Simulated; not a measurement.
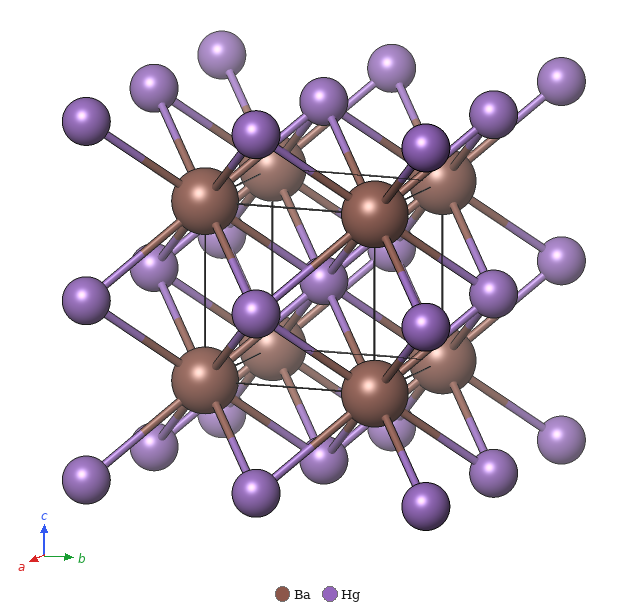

This ball-and-stick model is shown slightly off an axis. Atoms at the boundary of the conventional unit cell (the box) are drawn once for each face, edge or corner they touch. Outside the box, the atoms bonded to those within are drawn.

BaHg, caesium chloride (CsCl, B2) type, space group Pm-3m (No. 221), a = 4.206 Å, b = 4.206 Å, c = 4.206 Å, α = 90.00°, β = 90.00°, γ = 90.00°. Origin of the cell: a structure type filled with these elements by a generator (whether the compound takes this form wasn't checked). Earlier steps of the study, as a rule a relaxation of our own, may have changed the cell and positions, so they can lie some per cent off the listed ones. A calculation with the program used it as input.

This one geometry was computed with an electronic-structure code (DFT, plane waves, PAW) at five levels of theory: PBEsol, r2SCAN, PBE with spin-orbit coupling, PBE and LDA.

> Which level gives the highest pressure at this volume, and what does that say about its equilibrium volume?

Highest: PBE with spin-orbit coupling (-0.3 GPa) and PBE (0.0 GPa), which points to the largest equilibrium volume. Lowest, with the smallest volume: LDA (-3.2 GPa). Levels within 0.5 GPa of each other can't be told apart.

> How does the band gap change with the level of theory?

All levels give a metal.

> Collect the results in a table.

| level | cutoff (eV) | k-mesh of the run's cell | gap (eV) | pressure (GPa) |
| --- | --- | --- | --- | --- |
| PBEsol | 420 | 8×8×8 | metal | -1.9 |
| r2SCAN | 500 | 8×8×8 | metal | -0.8 |
| PBE with spin-orbit coupling | 420 | 8×8×8 | metal | -0.3 |
| PBE | 420 | 8×8×8 | metal | 0.0 |
| LDA | 420 | 8×8×8 | metal | -3.2 |

Gaps are taken on the k-mesh, the band path or extra points of each run.

Wall-clock times with 2 atoms in the input: LDA single point, 1.7 s; PBEsol single point, 1.7 s; r2SCAN single point, 4.2 s; PBE single point, 9.4 s; PBE single point with spin-orbit coupling, 14 s. They ran on 2 threads of Arm Neoverse V2. Launch command: `dft run input.yaml --threads 2 --pin off --max-ram 2662MiB --backend cpu --events-out ev --progress --plain --runs-dir out`. The times give a sense of scale, and aren't a controlled comparison. The hosts were shared with other jobs. The program was a development build.
